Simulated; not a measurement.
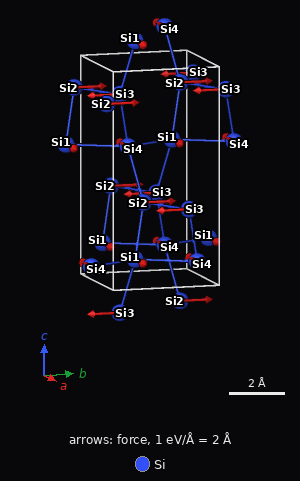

Starting geometry of a crystal of Si (a generated structure, set up in I4_122) (coarse preliminary run) with the computed forces as red arrows. The picture is a ball-and-stick view of the conventional cell (2 times the calculation's cell), seen slightly off an axis. Lengths and directions refer to the drawn axes.

Level of theory: DFT PBE, scalar-relativistic, plane waves, PAW.

Input file:
```yaml
crystal:
  lattice:
    - [-2.02807851, 2.02807851, 4.0450187]
    - [2.02807851, -2.02807851, 4.0450187]
    - [2.02807851, 2.02807851, -4.0450187]
  atoms:
    - { symbol: Si, position: [0.375, 0.98638201, 0.11138201] }
    - { symbol: Si, position: [0.73638201, 0.125, 0.11138201] }
    - { symbol: Si, position: [0.01361799, 0.625, 0.88861799] }
    - { symbol: Si, position: [0.875, 0.26361799, 0.88861799] }
basis:
  ecutwfc: 420
kpoints:
  mp_grid: { grid: [6, 6, 6] }
hamiltonian:
  xc: pbe
scf:
  occupations: { method: gaussian, width: 0.1 }
  lower_state_search: "off"
output:
  forces: true
  stress: true
  eigenvalues: true
relax:
  adjacent_minimum: "off"
  f_tol: 0.04
  max_steps: 70
  cell: { stress_tol: 0.4 }
```

Run as
```bash
dft run input.yaml --threads 1 --pin off --max-ram 2560MiB --backend cpu --events-out ev --progress --plain --runs-dir out
```

Q: Is this structure relaxed? If not, where do the atoms go?

A: It isn't relaxed: the largest force vector, on Si atoms, is 0.66 eV/Å. Measured relative to the changing cell, the final displacements run against the starting forces (cosine between the two patterns −1.00). Over 10 accepted moves (14 points after the start) the energy falls by 560 meV per atom. The largest force component goes from 0.66 to under 0.0001 eV/Å. The pressure goes from 29.56 to 0.02 GPa. The line search rejected the trial steps at points 9, 12 of the run, counted from 0. At 2 points the geometry stayed and the basis and grid were re-selected for the new cell (energy shift of 5.6 meV per atom at most each time). The largest moves relative to the cell, 0.40 Å, are those of Si1, Si2, Si3 and Si4. Si4 goes along +a. Cell: a = b 4.056 → 3.594 Å (−11.4 %), c 8.090 → 10.067 Å (+24.4 %). Volume −2.3 %. Some distances before and after: Si1–Si4 3.565 → 2.541 Å, Si1–Si2 3.010 → 3.576 Å, Si1–Si2 (another image) 2.121 → 2.517 Å, Si1–Si4 (another image) 2.319 → 2.541 Å. New near contacts form: Si1–Si4 (3.56 → 2.54 Å), Si2–Si3 (3.56 → 2.54 Å). Bond angles that change, for instance: Si3–Si2–Si3 122.0° → 90.0°, Si1–Si2–Si4 155.4° → 180.0°, Si1–Si2–Si3 106.8° → 90.0°. The space group (tolerance 0.01 Å) goes from I4_122 (No. 98) to P4/mmm (No. 123).

Cost: the PBE cell relaxation behind this (4 atoms in its input) needed 46 s of wall time on one thread of Arm Neoverse V2, with a peak memory of 0.35 GiB. The host was shared with other jobs. The program was a development build.
